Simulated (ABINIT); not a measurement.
SiP: geometry relaxation (part 1 of 2)

The run: geometry relaxation of SiP (Pm-3m, 2 atoms in the cell). Method and program: Kohn-Sham DFT of a periodic cell, PBE with D3(BJ), SG15 NC PBE v1.2, no spin polarisation (ABINIT 10.8.3).

The structure was built on a prototype by a generator; it need not be a known phase.

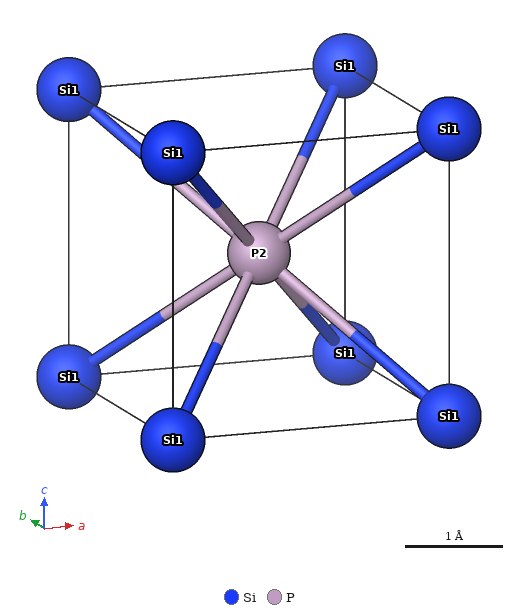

Figure 1. The structure as given in the input (ball-and-stick view of the cell of the calculation, seen slightly off an axis; atoms are numbered from 1 in the order of the input).

## Key numbers

| quantity | value |
| --- | --- |
| outcome | converged |
| space group (tolerance 0.01 Å) | Pm-3m (221) |
| electrons treated | 9 |
| free energy | −286.6530 eV |
| Fermi energy | 13.031 eV |
| gap on the k-point mesh | none (metallic) |
| pressure | 0.00 GPa |
| final volume | 27.16 Å³ |
| largest force (length of the vector) at the end | under 0.001 eV/Å |
| final cell | a = 3.006 Å, b = 3.006 Å, c = 3.006 Å, α = 90.00°, β = 90.00°, γ = 90.00° |
| hardware | 1 thread of Arm Neoverse V2, 24 GiB of memory available, shared host |
| wall time | 21 s |
| peak memory | 0.07 GiB |

## Input file
```
# Pseudopotentials
pp_dirpath "./"
pseudos "Si_ONCV_PBE-1.2.upf, P_ONCV_PBE-1.2.upf"

# Structure
acell 3*1.0
rprim
     5.7672551597     0.0000000000     0.0000000000
     0.0000000000     5.7672551597     0.0000000000
     0.0000000000     0.0000000000     5.7672551597
ntypat 2
znucl 14 15
natom 2
typat 1 2
chkprim 0
chksymtnons 0
tolsym 1.0e-6
xred
            0.0            0.0            0.0
            1/2            1/2            1/2

# Plane-wave basis
ecut 30.0
ecutsm 0.5

# k points
kptopt 1
ngkpt 7 7 7
nshiftk 1
shiftk 0.0 0.0 0.0

# Exchange and correlation
ixc 11
vdw_xc 7

# Bands and occupations
nband 9
occopt 3
tsmear 0.05 eV

# SCF cycle
nstep 80
tolvrs 1.0e-12

# Output
iomode 3
prteig 0
prtebands 0
prtwf 0
prtden 0

# Relaxation
ionmov 2
optcell 2
ntime 50
tolmxf 2.0e-5
dilatmx 1.08
```

Launched with:
```bash
abinit run.abi > log 2>&1
```

## Output
```
.Version 10.8.3 of ABINIT
 Symmetries : space group Pm -3 m (#221); Bravais cP (primitive cubic)
================================================================================
 Values of the parameters that define the memory need of the present run
     intxc =       0    ionmov =       2      iscf =       7    lmnmax =       4
     lnmax =       4     mgfft =      32  mpssoang =       2    mqgrid =    3001
     natom =       2  nloc_mem =       1    nspden =       1   nspinor =       1
    nsppol =       1      nsym =      48    n1xccc =       0    ntypat =       2
    occopt =       3   xclevel =       2
       mpw =        1916          nfft =       32768          nkpt =          20
================================================================================
================================================================================

--------------------------------------------------------------------------------
------------- Echo of variables that govern the present computation ------------
--------------------------------------------------------------------------------
 -outvars: echo values of preprocessed input variables --------
            acell      1.0000000000E+00  1.0000000000E+00  1.0000000000E+00 Bohr
              amu      2.80855000E+01  3.09737620E+01
          chkprim           0
      chksymtnons           0
          dilatmx      1.08000000E+00
             ecut      3.00000000E+01 Hartree
           ecutsm      5.00000000E-01 Hartree
           ionmov           2
              ixc          11
         kptrlatt        7    0    0      0    7    0      0    0    7
          kptrlen      4.03707861E+01
            natom           2
            nband           9
            ngfft          32      32      32
             nkpt          20
            nstep          80
             nsym          48
            ntime          50
           ntypat           2
           occopt           3
          optcell           2
           prtden           0
        prtebands           0
           prteig           0
            prtwf           0
            rprim      5.7672551597E+00  0.0000000000E+00  0.0000000000E+00
                       0.0000000000E+00  5.7672551597E+00  0.0000000000E+00
                       0.0000000000E+00  0.0000000000E+00  5.7672551597E+00
          spgroup         221
           tolmxf      2.00000000E-05
           tolsym      1.00000000E-06
           tolvrs      1.00000000E-12
           tsmear      1.83746611E-03 Hartree
            typat      1  2
           vdw_xc           7
           xangst      0.0000000000E+00  0.0000000000E+00  0.0000000000E+00
                       1.5259499990E+00  1.5259499990E+00  1.5259499990E+00
            xcart      0.0000000000E+00  0.0000000000E+00  0.0000000000E+00
                       2.8836275799E+00  2.8836275799E+00  2.8836275799E+00
             xred      0.0000000000E+00  0.0000000000E+00  0.0000000000E+00
                       5.0000000000E-01  5.0000000000E-01  5.0000000000E-01
            znucl       14.00000   15.00000

================================================================================

 chkinp: Checking input parameters for consistency.

================================================================================
== DATASET  1 ==================================================================

--- !DatasetInfo
iteration_state: {dtset: 1, }
dimensions: {natom: 2, nkpt: 20, mband: 9, nsppol: 1, nspinor: 1, nspden: 1, mpw: 1916, }
cutoff_energies: {ecut:  30.0, pawecutdg:  -1.0, }
electrons: {nelect:   9.00000000E+00, charge:   0.00000000E+00, occopt:   3.00000000E+00, tsmear:   1.83746611E-03, }
meta: {optdriver: 0, ionmov: 2, optcell: 2, iscf: 7, paral_kgb: 0, }
...

 Exchange-correlation functional for the present dataset will be:
  GGA: Perdew-Burke-Ernzerhof functional - ixc=11
  J.P.Perdew, K.Burke, M.Ernzerhof, PRL 77, 3865 (1996)

 Real(R)+Recip(G) space primitive vectors, cartesian coordinates (Bohr,Bohr^-1):
 R(1)=  5.7672552  0.0000000  0.0000000  G(1)=  0.1733927  0.0000000  0.0000000
 R(2)=  0.0000000  5.7672552  0.0000000  G(2)=  0.0000000  0.1733927  0.0000000
 R(3)=  0.0000000  0.0000000  5.7672552  G(3)=  0.0000000  0.0000000  0.1733927
 Unit cell volume ucvol=  1.9182601E+02 bohr^3
 Angles (23,13,12)=  9.00000000E+01  9.00000000E+01  9.00000000E+01 degrees

 getcut: wavevector=  0.0000  0.0000  0.0000  ngfft=  32  32  32
         ecut(hartree)=     34.992   => boxcut(ratio)=   2.08368

--- Pseudopotential description ------------------------------------------------
- pspini: atom type   1  psp file is ./Si_ONCV_PBE-1.2.upf
  14.00000   4.00000  150415                  znucl, zion, pspdat
12 -101130 1 -1 602                           pspcod,pspxc,lmax,lloc,mmax
     nproj     2     2

- pspini: atom type   2  psp file is ./P_ONCV_PBE-1.2.upf
  15.00000   5.00000  150415                  znucl, zion, pspdat
12 -101130 1 -1 602                           pspcod,pspxc,lmax,lloc,mmax
     nproj     2     2

  -6.30994171E+01                                ecore*ucvol(ha*bohr**3)
--------------------------------------------------------------------------------

================================================================================

=== [ionmov= 2] Broyden-Fletcher-Goldfarb-Shanno method (forces)
================================================================================

--- Iteration: ( 1/50) Internal Cycle: (1/1)
--------------------------------------------------------------------------------

---SELF-CONSISTENT-FIELD CONVERGENCE--------------------------------------------

--- !BeginCycle
iteration_state: {dtset: 1, itime: 1, icycle: 1, }
solver: {iscf: 7, nstep: 80, nline: 4, wfoptalg: 0, }
tolerances: {tolvrs: 1.00E-12, }
...

     iter   Etot(hartree)      deltaE(h)  residm     vres2
 ETOT  1  -10.523242331872    -1.052E+01 3.504E-02 4.422E+00
 ETOT  2  -10.533565646385    -1.032E-02 1.646E-03 5.278E-01
 ETOT  3  -10.533667644741    -1.020E-04 4.968E-04 3.397E-02
 ETOT  4  -10.533674309134    -6.664E-06 6.269E-04 9.178E-05
 ETOT  5  -10.533674314269    -5.134E-09 1.268E-04 2.573E-06
 ETOT  6  -10.533674314448    -1.788E-10 1.709E-04 5.726E-09
 ETOT  7  -10.533674314448    -7.621E-13 2.984E-05 4.434E-11
 ETOT  8  -10.533674314448    -5.507E-14 3.943E-05 4.484E-13

 At SCF step    8       vres2   =  4.48E-13 < tolvrs=  1.00E-12 =>converged.

 Cartesian components of stress tensor (hartree/bohr^3)
  sigma(1 1)=  1.47259829E-04  sigma(3 2)=  0.00000000E+00
  sigma(2 2)=  1.47259829E-04  sigma(3 1)=  0.00000000E+00
  sigma(3 3)=  1.47259829E-04  sigma(2 1)=  0.00000000E+00

--- !ResultsGS
iteration_state: {dtset: 1, itime: 1, icycle: 1, }
comment   : Summary of ground state results
lattice_vectors:
- [  5.7672552,   0.0000000,   0.0000000, ]
- [  0.0000000,   5.7672552,   0.0000000, ]
- [  0.0000000,   0.0000000,   5.7672552, ]
lattice_lengths: [   5.76726,    5.76726,    5.76726, ]
lattice_angles: [ 90.000,  90.000,  90.000, ] # degrees, (23, 13, 12)
lattice_volume:   1.9182601E+02
convergence: {deltae: -5.507E-14, res2:  4.484E-13, residm:  3.943E-05, diffor: null, }
etotal    :  -1.05336743E+01
entropy   :   0.00000000E+00
fermie    :   4.49495932E-01
cartesian_stress_tensor: # hartree/bohr^3
- [  1.47259829E-04,   0.00000000E+00,   0.00000000E+00, ]
- [  0.00000000E+00,   1.47259829E-04,   0.00000000E+00, ]
- [  0.00000000E+00,   0.00000000E+00,   1.47259829E-04, ]
pressure_GPa:  -4.3325E+00
xred      :
- [  0.0000E+00,   0.0000E+00,   0.0000E+00, Si]
- [  5.0000E-01,   5.0000E-01,   5.0000E-01,  P]
cartesian_forces: # hartree/bohr
- [ -0.00000000E+00,  -0.00000000E+00,  -0.00000000E+00, ]
- [ -0.00000000E+00,  -0.00000000E+00,  -0.00000000E+00, ]
force_length_stats: {min:   0.00000000E+00, max:   0.00000000E+00, mean:   0.00000000E+00, }
...

 Integrated electronic density in atomic spheres:
 ------------------------------------------------
 Atom  Sphere_radius  Integrated_density
    1        2.00000          1.64895046
    2        2.00000          2.69608075

---OUTPUT-----------------------------------------------------------------------

 Cartesian coordinates (xcart) [bohr]
  0.00000000000000E+00  0.00000000000000E+00  0.00000000000000E+00
  2.88362757985000E+00  2.88362757985000E+00  2.88362757985000E+00
 Reduced coordinates (xred)
  0.00000000000000E+00  0.00000000000000E+00  0.00000000000000E+00
  5.00000000000000E-01  5.00000000000000E-01  5.00000000000000E-01
 Cartesian forces (fcart) [Ha/bohr]; max,rms= 0.00000E+00 0.00000E+00 (free atoms)
 -0.00000000000000E+00 -0.00000000000000E+00 -0.00000000000000E+00
 -0.00000000000000E+00 -0.00000000000000E+00 -0.00000000000000E+00
 Gradient of E wrt nuclear positions in reduced coordinates (gred)
  0.00000000000000E+00  0.00000000000000E+00  0.00000000000000E+00
  0.00000000000000E+00  0.00000000000000E+00  0.00000000000000E+00
 Scale of Primitive Cell (acell) [bohr]
  1.00000000000000E+00  1.00000000000000E+00  1.00000000000000E+00
 Real space primitive translations (rprimd) [bohr]
  5.76725515970000E+00  0.00000000000000E+00  0.00000000000000E+00
  0.00000000000000E+00  5.76725515970000E+00  0.00000000000000E+00
  0.00000000000000E+00  0.00000000000000E+00  5.76725515970000E+00
 Unitary Cell Volume (ucvol) [Bohr^3]=  1.91826012314555E+02
 Angles (23,13,12)= [degrees]
  9.00000000000000E+01  9.00000000000000E+01  9.00000000000000E+01
 Lengths [Bohr]
  5.76725515970000E+00  5.76725515970000E+00  5.76725515970000E+00
 Stress tensor in cartesian coordinates (strten) [Ha/bohr^3]
  1.47259828630226E-04  0.00000000000000E+00  0.00000000000000E+00
  0.00000000000000E+00  1.47259828630227E-04  0.00000000000000E+00
  0.00000000000000E+00  0.00000000000000E+00  1.47259828630227E-04
 Total energy (etotal) [Ha]= -1.05336743144484E+01

--- Iteration: ( 2/50) Internal Cycle: (1/1)
--------------------------------------------------------------------------------

---SELF-CONSISTENT-FIELD CONVERGENCE--------------------------------------------

--- !BeginCycle
iteration_state: {dtset: 1, itime: 2, icycle: 1, }
solver: {iscf: 7, nstep: 80, nline: 4, wfoptalg: 0, }
tolerances: {tolvrs: 1.00E-12, }
...

     iter   Etot(hartree)      deltaE(h)  residm     vres2
 ETOT  1  -10.533972590783    -1.053E+01 2.548E-05 1.024E-01
 ETOT  2  -10.533989809243    -1.722E-05 1.604E-06 1.813E-02
 ETOT  3  -10.533993629559    -3.820E-06 2.170E-07 1.970E-05
 ETOT  4  -10.533993632335    -2.776E-09 2.197E-07 1.389E-07
 ETOT  5  -10.533993632353    -1.801E-11 3.892E-08 2.597E-10
 ETOT  6  -10.533993632354    -3.926E-13 3.793E-08 2.070E-12
 ETOT  7  -10.533993632353     1.830E-13 6.679E-09 1.526E-14

 At SCF step    7       vres2   =  1.53E-14 < tolvrs=  1.00E-12 =>converged.

 Cartesian components of stress tensor (hartree/bohr^3)
  sigma(1 1)=  1.04576544E-04  sigma(3 2)=  0.00000000E+00
  sigma(2 2)=  1.04576544E-04  sigma(3 1)=  0.00000000E+00
  sigma(3 3)=  1.04576544E-04  sigma(2 1)=  0.00000000E+00

--- !ResultsGS
iteration_state: {dtset: 1, itime: 2, icycle: 1, }
comment   : Summary of ground state results
lattice_vectors:
- [  5.7417766,   0.0000000,   0.0000000, ]
- [  0.0000000,   5.7417766,   0.0000000, ]
- [  0.0000000,   0.0000000,   5.7417766, ]
lattice_lengths: [   5.74178,    5.74178,    5.74178, ]
lattice_angles: [ 90.000,  90.000,  90.000, ] # degrees, (23, 13, 12)
lattice_volume:   1.8929488E+02
convergence: {deltae:  1.830E-13, res2:  1.526E-14, residm:  6.679E-09, diffor: null, }
etotal    :  -1.05339936E+01
entropy   :   0.00000000E+00
fermie    :   4.57955389E-01
cartesian_stress_tensor: # hartree/bohr^3
- [  1.04576544E-04,   0.00000000E+00,   0.00000000E+00, ]
- [  0.00000000E+00,   1.04576544E-04,   0.00000000E+00, ]
- [  0.00000000E+00,   0.00000000E+00,   1.04576544E-04, ]
pressure_GPa:  -3.0767E+00
xred      :
- [  0.0000E+00,   0.0000E+00,   0.0000E+00, Si]
- [  5.0000E-01,   5.0000E-01,   5.0000E-01,  P]
cartesian_forces: # hartree/bohr
- [ -0.00000000E+00,  -0.00000000E+00,  -0.00000000E+00, ]
- [ -0.00000000E+00,  -0.00000000E+00,  -0.00000000E+00, ]
force_length_stats: {min:   0.00000000E+00, max:   0.00000000E+00, mean:   0.00000000E+00, }
...

 Integrated electronic density in atomic spheres:
 ------------------------------------------------
 Atom  Sphere_radius  Integrated_density
    1        2.00000          1.63732937
    2        2.00000          2.67946109

---OUTPUT-----------------------------------------------------------------------

 Cartesian coordinates (xcart) [bohr]
  0.00000000000000E+00  0.00000000000000E+00  0.00000000000000E+00
  2.87088830475274E+00  2.87088830475274E+00  2.87088830475274E+00
 Reduced coordinates (xred)
  0.00000000000000E+00  0.00000000000000E+00  0.00000000000000E+00
  5.00000000000000E-01  5.00000000000000E-01  5.00000000000000E-01
 Cartesian forces (fcart) [Ha/bohr]; max,rms= 0.00000E+00 0.00000E+00 (free atoms)
 -0.00000000000000E+00 -0.00000000000000E+00 -0.00000000000000E+00
 -0.00000000000000E+00 -0.00000000000000E+00 -0.00000000000000E+00
 Gradient of E wrt nuclear positions in reduced coordinates (gred)
  0.00000000000000E+00  0.00000000000000E+00  0.00000000000000E+00
  0.00000000000000E+00  0.00000000000000E+00  0.00000000000000E+00
 Scale of Primitive Cell (acell) [bohr]
  5.74177660950547E+00  5.74177660950547E+00  5.74177660950547E+00
 Real space primitive translations (rprimd) [bohr]
  5.74177660950547E+00  0.00000000000000E+00  0.00000000000000E+00
  0.00000000000000E+00  5.74177660950547E+00  0.00000000000000E+00
  0.00000000000000E+00  0.00000000000000E+00  5.74177660950547E+00
 Unitary Cell Volume (ucvol) [Bohr^3]=  1.89294883415833E+02
 Angles (23,13,12)= [degrees]
  9.00000000000000E+01  9.00000000000000E+01  9.00000000000000E+01
 Lengths [Bohr]
  5.74177660950547E+00  5.74177660950547E+00  5.74177660950547E+00
 Stress tensor in cartesian coordinates (strten) [Ha/bohr^3]
  1.04576544376207E-04  0.00000000000000E+00  0.00000000000000E+00
  0.00000000000000E+00  1.04576544376207E-04  0.00000000000000E+00
  0.00000000000000E+00  0.00000000000000E+00  1.04576544376206E-04
 Total energy (etotal) [Ha]= -1.05339936323534E+01

 Difference of energy with previous step (new-old):
           Absolute (Ha)=-3.19318E-04
           Relative     =-3.03136E-05

--- Iteration: ( 3/50) Internal Cycle: (1/1)
--------------------------------------------------------------------------------

---SELF-CONSISTENT-FIELD CONVERGENCE--------------------------------------------

--- !BeginCycle
iteration_state: {dtset: 1, itime: 3, icycle: 1, }
solver: {iscf: 7, nstep: 80, nline: 4, wfoptalg: 0, }
tolerances: {tolvrs: 1.00E-12, }
...

     iter   Etot(hartree)      deltaE(h)  residm     vres2
 ETOT  1  -10.534189248698    -1.053E+01 1.031E-02 5.648E-01
 ETOT  2  -10.534282823947    -9.358E-05 8.403E-07 1.029E-01
 ETOT  3  -10.534304230544    -2.141E-05 6.855E-07 1.066E-04
 ETOT  4  -10.534304245035    -1.449E-08 2.384E-08 8.170E-07
 ETOT  5  -10.534304245144    -1.096E-10 3.937E-09 1.402E-09
 ETOT  6  -10.534304245144    -3.553E-14 4.372E-10 1.065E-11
 ETOT  7  -10.534304245144     2.842E-14 8.545E-11 8.608E-14
```
